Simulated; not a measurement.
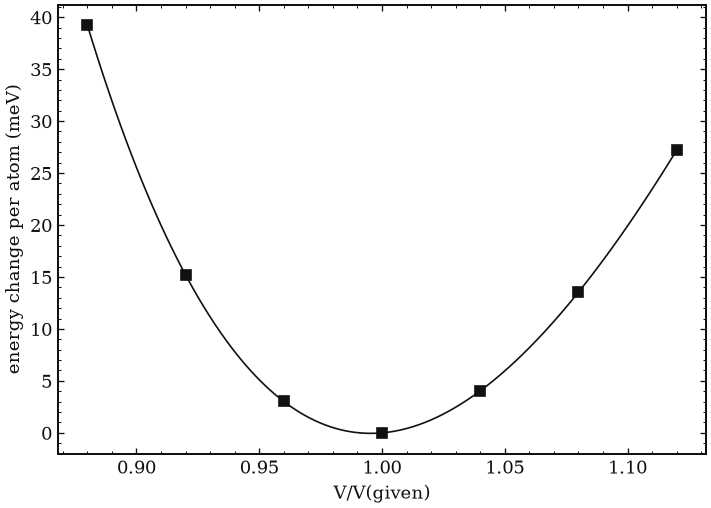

The plot gives the computed energy change per atom against V/V(given).

Method: plane-wave DFT, scalar-relativistic PAW made under PBE with cores redone for the functional, no dispersion; the given relaxed cell is scaled uniformly, energy at zero smearing counts from the unscaled cell, pressure at the given Fermi-Dirac smearing is positive in compression. Level: revPBE, no spin polarisation.

For which of these solids was it computed?
A. As, P6/mmm (No. 191), 19.5 Å³/atom
B. Cr, Fm-3m (No. 225), 12.1 Å³/atom
C. Tl, Fm-3m (No. 225), 32.9 Å³/atom

C, Tl: energy change per atom from 0.00 meV to 39.24 meV, V0 32.72 Å³/atom, B0 22 GPa. The others give: Cr, energy change per atom from 0 meV to 148 meV, V0 12.06 Å³/atom, B0 228 GPa; As, energy change per atom from 0.00 meV to 85.74 meV, V0 19.51 Å³/atom, B0 76.1 GPa.

For Cr, limits of the calculation: held non-magnetic: a magnetic state may lie lower.

Time and hardware: 21 timed runs behind this (revPBE equation of state) needed 0.57 to 6.5 s of wall time each (median 0.97 s), on 2 threads (processor not recorded). The program was a development build.
